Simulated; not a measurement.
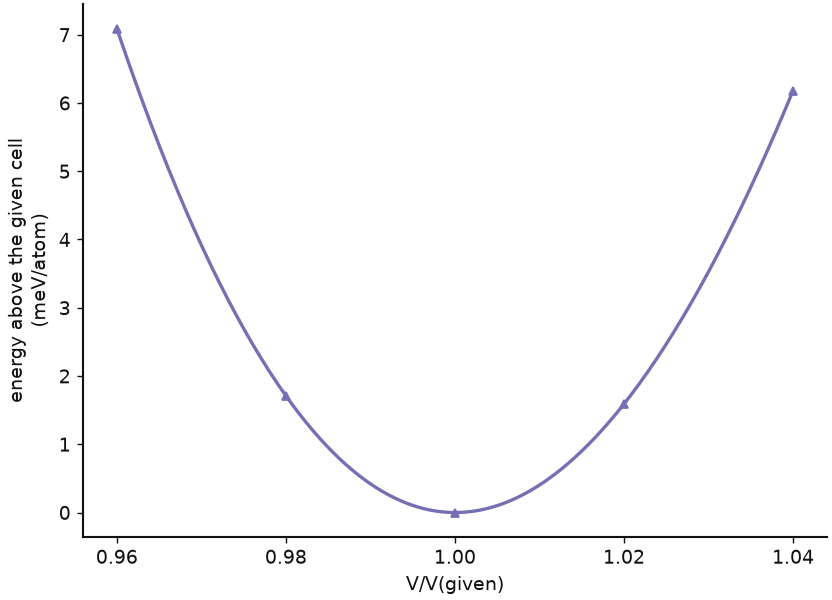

Plotted: energy above the given cell against V/V(given) for CaSi, space group Cmcm (No. 63) (cell built by us, not taken from a database).

The given structure:
```
Ca Si
1.0
     2.22228   -5.22458    0.00000
     2.22228    5.22458    0.00000
     0.00000    0.00000    3.83868
Ca Si
2 2
Direct
  0.85953 0.14047 0.25000
  0.14047 0.85953 0.75000
  0.57070 0.42930 0.25000
  0.42930 0.57070 0.75000
```

Computed with an electronic-structure code: plane-wave density functional theory, PAW datasets, Gaussian smearing 0.05 eV: equation of state, the given zero-pressure cell scaled in volume with shape and atoms relaxed. Level: BLYP with D3(BJ), no spin polarisation. The state reached is without moments.

```
                setting   value
exact exchange fraction       0
          fraction rule   fixed
     exchange screening   0 1/Å
            wave cutoff  420 eV
                 k mesh   6×6×6
```

V(given) is 22.28 Å³/atom.

From this curve and the settings, what does the calculation give for the pressure at the same points?

The pressure falls from 2.64 GPa at V/V(given) 0.96 to −2.15 GPa at 1.04, and changes sign near 1.00.

| V/V(given) | pressure (GPa) |
| --- | --- |
| 0.96 | 2.64 |
| 0.98 | 1.25 |
| 1.00 | 0.00 |
| 1.02 | −1.13 |
| 1.04 | −2.15 |

Time and hardware: 5 of the runs behind this (inputs of 4 atoms) took 3.1 to 5.6 s of wall time each (median 5.5 s), on 4 threads of Arm Neoverse V2. Launch command: `dft run input.yaml --threads 4 --pin off --max-ram 8192MiB --backend cpu --events-out ev --progress --plain --runs-dir out`. The hosts were shared, so the times are rough. The program was a development build.
